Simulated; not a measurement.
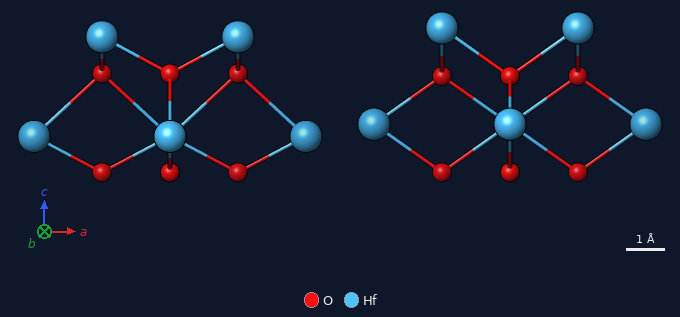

Two geometries of a slab of composition HfO₂ (cut from the Fm-3m phase), drawn at one scale. One is the start of a relaxation, the other its converged end. A ball-and-stick model of the atoms within 4.2 Å of the atom that moves most (axes of the 2 × 2 repeat of the cell, outlined in the plane, without the vacuum), seen along the b axis.

All numbers below come from DFT PBE, scalar-relativistic, plane waves, PAW. Set-up: plane-wave cutoff 420 eV; k-point mesh 7 × 7 × 1; occupations gaussian; smearing width 0.05 eV; no spin polarisation; dipole correction; atoms relaxed in a fixed cell; force threshold 0.02 eV/Å; at most 60 steps.

Which of the two is the end point?

The left one is the relaxed one. The slab is the (1 0 0) face of HfO2. Over 6 geometry steps the energy falls by 2.093 eV per cell of the calculation. The largest force component goes from 2.7 to 0.014 eV/Å. The atom that moves furthest relative to the structure's centre is a Hf atom (0.32 Å along the normal (−c)). Largest moves by element: Hf 0.32 Å, O 0.22 Å. The cell doesn't change. Among the contacts that change: Hf–O 2.207 → 2.454 Å, Hf–O 2.207 → 2.039 Å. Among the angles between lasting bonds that change: Hf–O–Hf 109.5° → 94.5°, Hf–O–Hf 109.5° → 124.2°, Hf–O–Hf 109.5° → 123.3°.

Cost: a run of the PBE relaxation behind this (12 atoms in its input) took 3.1 min of wall time on 2 threads of Arm Neoverse V1, with a peak memory of 0.74 GiB. Launch command: `dft run input.yaml --threads 2 --pin off --max-ram 5632MiB --backend cpu --events-out ev --progress --plain --runs-dir out`. The host was shared, so the time is rough. The program was a development build.
